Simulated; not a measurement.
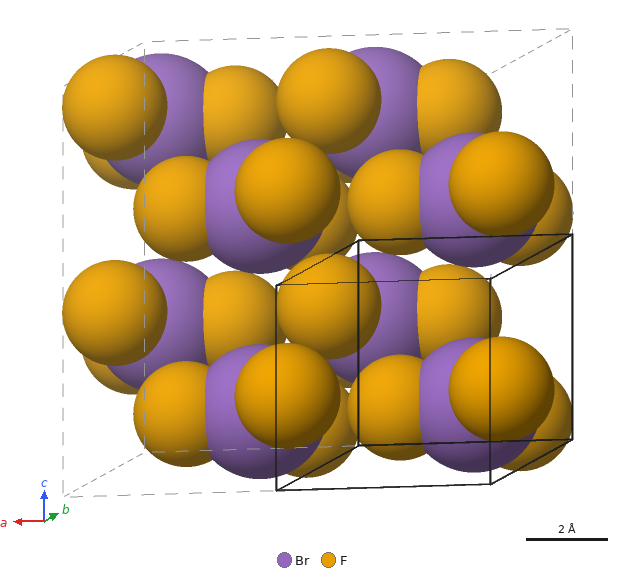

Shown here is a space-filling view of the crystal, taken from a general direction. The solid box is one conventional unit cell, and 2×1×2 cells are shown. Finite groups of bonded atoms are drawn whole.

BrF$_{3}$, space group P6_3/m (No. 176), a = 5.35 Å, b = 5.35 Å, c = 5.22 Å, α = 90.00°, β = 90.00°, γ = 120.00°.

Theory: DFT, r2SCAN+rVV10, plane waves, PAW. Numerical settings: wavefunction cutoff 500 eV, a 6×6×6 grid in reciprocal space, Fermi-Dirac smearing of 0.03 eV, no spin polarisation.

### What is the band gap, if any?

A semiconductor at this level, with a gap of 2.48 eV, indirect; the smallest direct gap is 2.78 eV.

### State the hydrostatic pressure.

The computed pressure is 0.0 GPa, close to zero.

Origin of the cell: a structure type filled with these elements by a generator (whether the compound takes this form wasn't checked). Earlier steps of the study may have refined or changed the cell and positions. The program was used for an electronic-structure calculation on it.

Run time: the r2SCAN+rVV10 single point behind this (8 atoms in its input) needed 14 s on 2 threads of AMD EPYC 7R13 (Zen 3), with a peak memory of 0.89 GiB. The host was shared with other jobs. The program was a development build.
